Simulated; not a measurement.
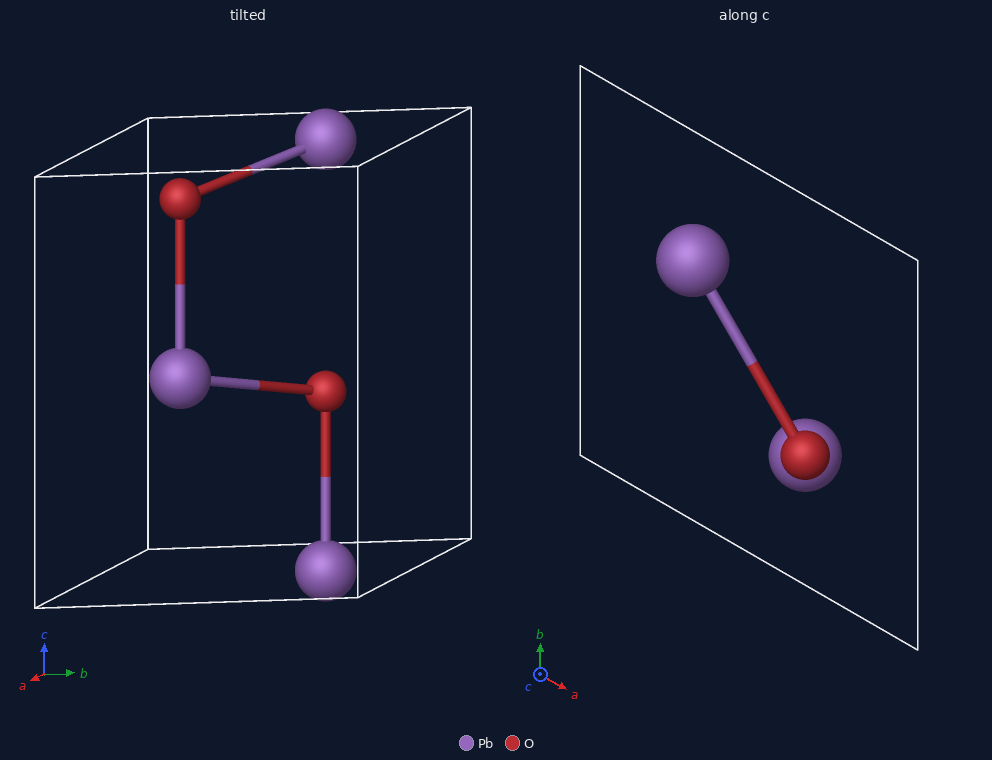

Structure drawing (ball-and-stick), viewed slightly off an axis and along the c axis. The lines enclose the conventional unit cell; boundary atoms appear with their images.

PbO, space group P6_3mc (No. 186), a = 4.183 Å, b = 4.183 Å, c = 5.603 Å, α = 90.00°, β = 90.00°, γ = 120.00°. The cell started as a structure type filled with these elements by a generator (whether the compound takes this form wasn't checked). The cell was then strained or its atoms displaced on purpose. The program was used for an electronic-structure calculation on it.

This one geometry was computed with an electronic-structure code (DFT, plane waves, PAW) at three levels of theory: PBE, HSE06 and r2SCAN. It was relaxed with r2SCAN and then strained.

Which level gives the highest pressure at this volume, and what does that say about its equilibrium volume?

Highest: PBE (3.1 GPa), which points to the largest equilibrium volume. Lowest, with the smallest volume: HSE06 (0.9 GPa) and r2SCAN (0.7 GPa). Levels within 0.5 GPa of each other can't be told apart.

How does the band gap change with the level of theory?

PBE: a gap of 1.77 eV, indirect; r2SCAN: a gap of 1.93 eV, indirect; HSE06: a gap of 2.39 eV, indirect.

Collect the results in a table.

| level | cutoff (eV) | k-mesh of the run's cell | gap (eV) | pressure (GPa) |
| --- | --- | --- | --- | --- |
| PBE | 420 | 12×12×4 | 1.77 | 3.1 |
| HSE06 | 420 | 6×6×4 | 2.39 | 0.9 |
| r2SCAN | 500 | 12×12×4 | 1.93 | 0.7 |

Gaps are taken on the k-mesh, the band path or extra points of each run.

Wall-clock times with 4 atoms in the input: PBE single point, 3.2 s; r2SCAN single point, 8.3 s; HSE06 single point, 58 s. They ran on 4 threads (processor not recorded). Each time covers all that its run computed. The program was a development build.
